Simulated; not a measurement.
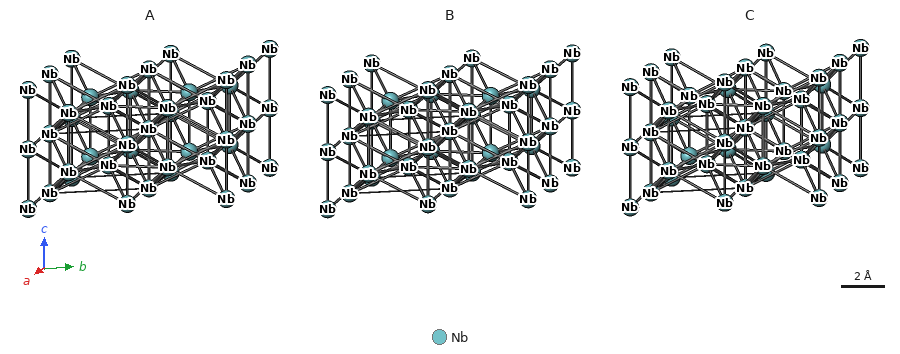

3 geometries from one relaxation of crystalline Nb (a generated structure, set up in P6/mmm), in shuffled order. Style: ball-and-stick. Shown: the cell of the calculation, repeated 2 × 2 × 2 with one cell outlined, slightly off an axis.

Phase: omega (AlB2-type).

The calculation used DFT, BLYP, plane waves (420 eV) with PAW, scalar-relativistic. Settings: plane-wave cutoff 420 eV; k-point mesh 8 × 8 × 11; occupations fermi dirac; smearing width 0.1 eV; no spin polarisation; cell and atoms relaxed; force threshold 0.01 eV/Å; at most 60 steps.

Q: Order the frames from highest to lowest energy.

A: C, A, B. They are steps 0, 1, 5, at +0.445 eV per cell of the calculation, +82.0 meV per cell of the calculation relative to the last. After 4 accepted moves (5 points after the start) the energy has fallen by 0.445 eV per cell of the calculation. All forces vanish by symmetry, so only the cell relaxes. The pressure goes from 11.93 to 0.00 GPa. The SCF was repeated once at an unchanged geometry on a basis and grid sized afresh for the cell, which shifted the energy by 1.2 meV per cell of the calculation at most. No atom moves by more than 0.005 Å relative to the cell. Cell: a = b 4.666 → 4.955 Å (+6.2 %), c 2.860 → 2.715 Å (−5.1 %). Volume +7.1 %. Among the contacts that change: Nb–Nb 2.694 → 2.861 Å, Nb–Nb 2.860 → 2.715 Å, Nb–Nb 3.050 → 3.167 Å. The space group stays P6/mmm (No. 191).

Timing: the BLYP relaxation behind this (3 atoms in its input) took 12 s of wall time on 2 threads of Arm Neoverse V1. Command: `dft run input.yaml --threads 2 --pin off --max-ram 5120MiB --backend cpu --events-out ev --progress --plain --runs-dir out`. The host was shared with other jobs. The program was a development build.
